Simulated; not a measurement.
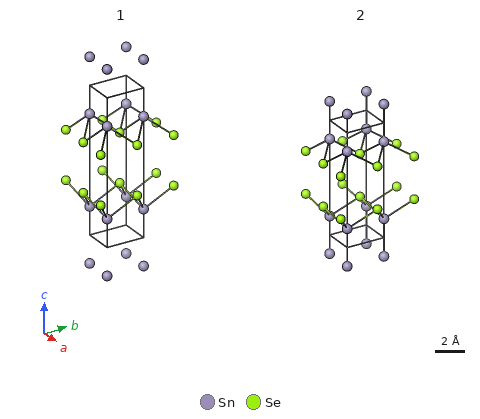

Two geometries of a crystal of SnSe (a generated structure, set up in P-6m2) (coarse preliminary run), drawn at one scale. One is the start of a relaxation, the other its converged end. A ball-and-stick model of the cell of the calculation, seen slightly off an axis.

All numbers below come from an electronic-structure code, DFT PBE+D3(BJ), scalar-relativistic, plane waves, PAW. Settings: plane-wave cutoff 420 eV; k-point mesh 6 × 6 × 2; occupations gaussian; smearing width 0.1 eV; no spin polarisation; cell and atoms relaxed; force threshold 0.04 eV/Å; at most 70 steps.

Q: Which one is relaxed?

A: Structure 1 is the relaxed one. The largest moves relative to the cell, 0.29 Å, are those of Sn atoms. Largest moves by element: Sn 0.29 Å, Se 0.20 Å. The drawn cell changes as follows: a = b 3.954 → 3.929 Å (−0.6 %), c 8.441 → 11.009 Å (+30.4 %); the volume changes by +28.8 %. Some distances before and after: Sn–Sn 2.767 → 4.190 Å, Se–Se 3.150 → 3.712 Å, Se–Sn 2.609 → 2.749 Å. Near contacts open, among them: Sn–Sn (2.77 → 4.19 Å). Among the angles between lasting bonds that change: Se–Sn–Se 98.6° → 91.2°, Sn–Se–Sn 98.6° → 91.2°. The space group stays P-6m2 (No. 187). The energy falls by 1.354 eV per cell of the calculation in 10 accepted moves (13 points after the start). Largest force component: 1.9 eV/Å at the start, 0.0074 eV/Å at the end. The pressure goes from 9.35 to 0.00 GPa. The line search rejected the trial step at point 7 of the run, counted from 0. The SCF was repeated twice at an unchanged geometry on a basis and grid sized afresh for the cell, which shifted the energy by 50.4 meV per cell of the calculation at most. The run took 2.5 min on 1 thread of Intel(R) Xeon(R) Processor @ 2.50GHz (Skylake/Cascade Lake) (shared host), peak memory 0.41 GiB.
